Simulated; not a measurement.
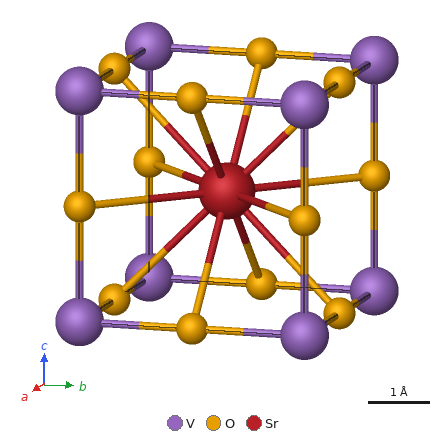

The crystal in a ball-and-stick representation, seen slightly off an axis. One conventional unit cell is framed, with atoms on its boundary repeated. Cell: a = 3.91 Å, b = 3.91 Å, c = 3.91 Å, α = 90.00°, β = 90.00°, γ = 90.00°.

Origin: a generated cell, made by putting these elements into a known structure type (the compound may or may not exist in this form); unrelaxed. It went into a calculation with the program.

Explain the picture.

Formula: SrVO3. The lattice is primitive cubic and the space group Pm-3m (No. 221). It belongs to the family called cubic perovskite. Cell content 1 Sr, 1 V, 3 O; Z = 1. The neighbours of V are six O in an octahedral arrangement at about 2.0 Å. Around each O lie four Sr and two V in a distorted octahedral arrangement (about 2.8 Å to Sr, 2.0 Å to V). About every Sr there are twelve O in a cuboctahedral arrangement at about 2.8 Å. The bonds build a three-dimensional framework.

Run with DFT, PAW plane waves, r2SCAN and these settings: plane waves up to 500 eV, k-points about 0.27 Å⁻¹ apart, Fermi-Dirac smearing of 0.1 eV, collinear spins.

Which atoms carry magnetic moments in this run, and how do they order?

The state reached is ferromagnetic. Sizes: V 0.8 μB; net moment 2.0 μB in the run's cell of 10 atoms.

Is the electronic structure metallic or gapped?

No gap: in this calculation bands cross the Fermi level.

Give the Bader charge of each element.

Sr +1.64 e; V +2.17 e; O -1.27 e.

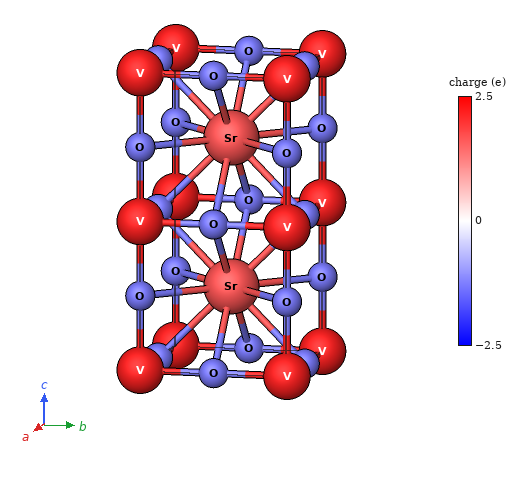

The atoms coloured by those charges. The run's cell of 10 atoms is drawn, so axes and origin can differ from the first picture.

Does the calculation find this structure at rest?

No. All forces vanish to within 0.01 eV/Å. The pressure is -9.6 GPa, so the cell would contract.

The run behind this (10 atoms in its input) took 77 s on 2 threads (processor not recorded). The program was a development build.
